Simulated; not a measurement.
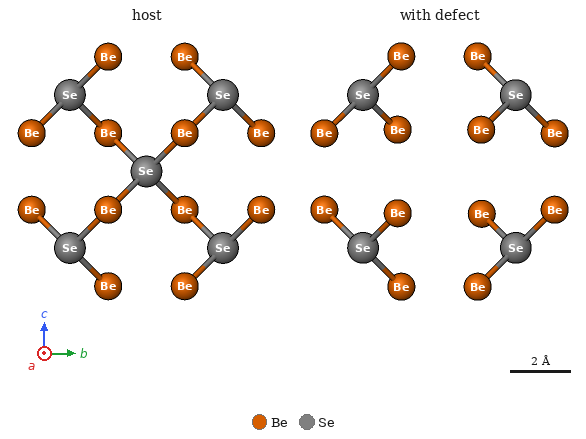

Left: perfect BeSe. Right: the same region with one point defect, after relaxing the atoms in a supercell of 64 sites. Style: ball-and-stick. Shown: the atoms within 4.6 Å of one point, in a slice 5.0 Å thick across the line of sight, along the a axis.

Level of theory: DFT, PBEsol, PAW, plane waves. Settings: plane-wave cutoff 420 eV; k-point mesh 1 × 1 × 1; mesh shifted by (0.25, 0.25, 0.25); collinear spin. Fermi-Dirac smearing of 0.01 eV. A uniform background neutralises the charged cell. The axes drawn are those of the host's conventional cell.

**What kind of defect was made?**

A selenium atom is taken out (a vacancy).

The charge state of the cell is +1.

**What does the relaxation do around it?**

Around the empty Se site the host had 4 Be at 2.22 Å; after relaxation the nearest atoms are 4 Be at 2.42 to 2.46 Å. Of the host's atoms, a beryllium atom moves furthest from its site, by 0.24 Å. The cell's net moment is 1.00 μB.

Limits of the set-up: the cell is charged, on a uniform background, and energies carry no finite-size correction.

Run time: the PBEsol relaxation behind this (63 atoms in its input) took 3.9 s on one NVIDIA GB200 GPU, with 8 threads of Arm Neoverse V2. Launch command: `dft run in.yaml --threads 8 --pin off --max-ram 118750MiB --runs-dir r --events-out ev --progress --plain --backend cuda --devices 0, --max-vram 170GiB`. The machine was shared, and the program was a development build.
